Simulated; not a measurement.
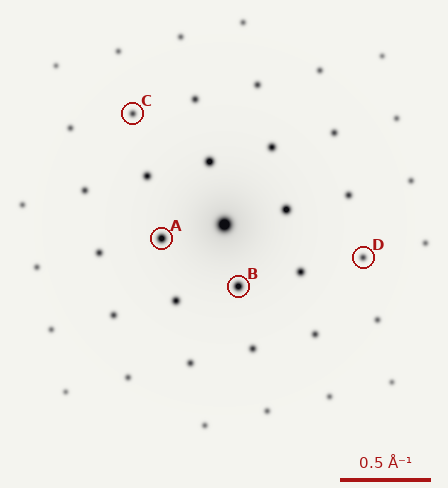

The pattern is a kinematic simulation for 120 kV electrons (no multiple scattering; isotropic B = 1 Å²). The zone axis points towards the electron source and the pattern is seen from the source side.

Crystal: Na, space group Fd-3m (No. 227), a = 7.92 Å. Structure: the input geometry of an electronic-structure calculation (not necessarily at equilibrium); the starting structure was generated, so it need not be a known form of this composition.

```
Na
1.0
     7.92009    0.00000    0.00000
     0.00000    7.92009    0.00000
     0.00000    0.00000    7.92009
Na
8
Direct
  0.75000 0.75000 0.75000
  0.00000 0.50000 0.00000
  0.75000 0.25000 0.25000
  0.00000 0.00000 0.50000
  0.25000 0.75000 0.25000
  0.50000 0.50000 0.50000
  0.25000 0.25000 0.75000
  0.50000 0.00000 0.00000
```

Spot A is indexed -2 -2 0 and spot B 2 -2 0.

### Index the other marked spots.

C = A − 2B = -6 2 0 (d = 1.252 Å). D = −2A + B = 6 2 0 (d = 1.252 Å).

### Give [uvw].

The cross product of A and B is parallel to [001]; every spot obeys hu + kv + lw = 0.

### What are the spacings of A and B and the angle between them?

d(A) = 2.800 Å, d(B) = 2.800 Å, and the angle is 90.0°.

Timing: the calculation behind this (2 atoms in its input) needed 3.3 s on 2 threads of Intel Xeon Platinum 8375C (Ice Lake). The host was shared, so the time is rough. The program was a development build.
